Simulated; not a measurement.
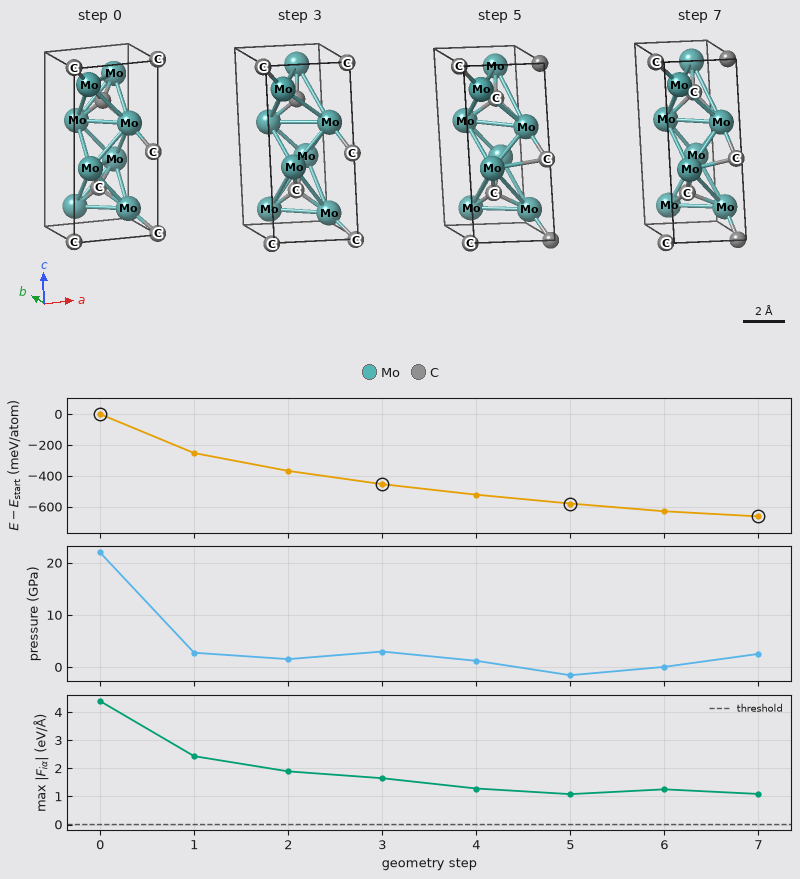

Frames of a relaxation of a crystal of Mo2C (a generated structure, set up in P1) (coarse preliminary run), marked on the history of the run. The picture is a ball-and-stick view of the cell of the calculation, seen slightly off an axis.

Method: DFT PBE, scalar-relativistic, plane waves, PAW. Settings: plane-wave cutoff 420 eV; k-point mesh 6 × 6 × 4; occupations gaussian; smearing width 0.2 eV; no spin polarisation; cell and atoms relaxed; force threshold 0.025 eV/Å; at most 60 steps.

Question: What happens along the run?

Answer: The run was cut off at its time limit before the relaxation converged, so the last structure is only a point on the way. The energy falls by 663 meV per atom in 7 geometry steps. Largest force component: 4.4 eV/Å at the start, 1.1 eV/Å at the end. Pressure: 21.98 GPa at the start and 2.53 GPa at the end. A Mo atom moves most relative to the cell: 0.82 Å roughly along [1 1 0]. Largest moves by element: Mo 0.82 Å, C 0.49 Å. Cell: a 4.408 → 3.865 Å (−12.3 %), b 4.385 → 4.830 Å (+10.2 %), c 8.796 → 9.179 Å (+4.4 %), β 88.5° → 95.5°, γ 89.2° → 84.7°. Volume −0.1 %. Some distances before and after: C–Mo 3.461 → 2.096 Å, Mo–Mo 3.150 → 4.482 Å, Mo–Mo 3.132 → 4.099 Å, C–Mo 3.221 → 2.366 Å. New near contacts form: C–Mo (3.46 → 2.10 Å), Mo–Mo (3.14 → 2.50 Å). Among the angles between lasting bonds that change: Mo–C–Mo 109.0° → 138.5°, Mo–C–Mo 125.0° → 153.1°, Mo–C–Mo 107.7° → 83.3°. The space group stays P1 (No. 1). From step 0 to 3: a Mo atom moves most (0.61 Å), volume +5.3 %, energy −454 meV per atom. From step 3 to 5: a Mo atom moves most (0.37 Å), volume −1.0 %, energy −126 meV per atom. From step 5 to 7: Mo and C atoms move most (0.22 Å), volume −4.1 %, energy −83.1 meV per atom.

Run time: the PBE cell relaxation behind this (12 atoms in its input) was stopped at its time limit after 6.8 min of wall time on one thread of Intel Xeon 6975P-C (Granite Rapids), with a peak memory of 0.91 GiB. Launch command: `dft run input.yaml --threads 1 --pin off --max-ram 2560MiB --backend cpu --events-out ev --progress --plain --runs-dir out`. The host was shared with other jobs. The program was a development build.
